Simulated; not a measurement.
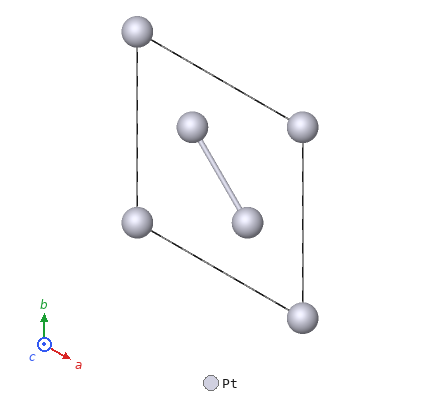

The structure, seen along [001]; the drawing may span several cells.

Given this structure, the input geometry of an electronic-structure calculation (not necessarily at equilibrium); the starting structure was generated, so it need not be a known form of this composition, written in its standard cell:

```cif
data_structure
_symmetry_space_group_name_H-M 'P 1'
_symmetry_Int_Tables_number 1
_cell_length_a 4.5529
_cell_length_b 4.5529
_cell_length_c 2.7146
_cell_angle_alpha 90.000
_cell_angle_beta 90.000
_cell_angle_gamma 120.000
_cell_volume 48.73
loop_
_atom_site_label
_atom_site_type_symbol
_atom_site_fract_x
_atom_site_fract_y
_atom_site_fract_z
_atom_site_occupancy
Pt1 Pt 0.00000 0.00000 0.00000 1
Pt2 Pt 0.33333 0.66667 0.50000 1
Pt3 Pt 0.66667 0.33333 0.50000 1
```

> What does the kinematic electron diffraction pattern along [001] look like at 300 kV (B = 0.3 Å²)?

The spots form a hexagonal net with both shortest vectors at d = 2.28 Å, 60.0° apart. They are 2 -1 0 and 1 1 0. The pattern has symmetry 6mm. Reflections such as 1 -1 0, 1 0 0, 0 1 0 are allowed by the space group alone, but for these atoms absent or too weak to see.

Strongest reflections with d > 0.80 Å, one of each family (|F|² from tabulated Gaussian fits of the electron scattering factors, times a small damping for the curvature of the Ewald sphere):

| hkl | d (Å) | I (strongest = 100) |
| --- | --- | --- |
| 2 -1 0 | 2.276 | 100 |
| 3 0 0 | 1.314 | 37 |
| 4 -2 0 | 1.138 | 26 |
| 5 -1 0 | 0.860 | 12 |

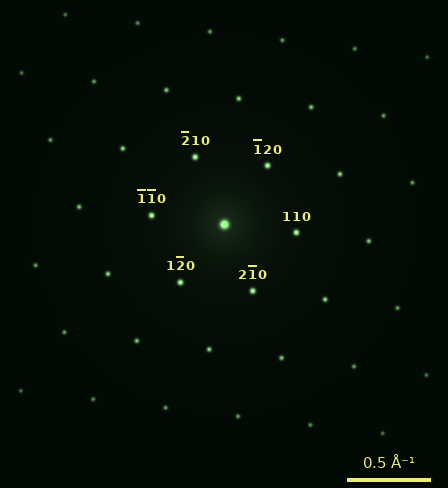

Calculated pattern, seen from the source side with [001] pointing towards the source.

The calculation behind this (3 atoms in its input) needed 6 s of wall time on 2 threads of AMD EPYC 7R43 (Zen 3). The host was shared with other jobs. The program was a development build.
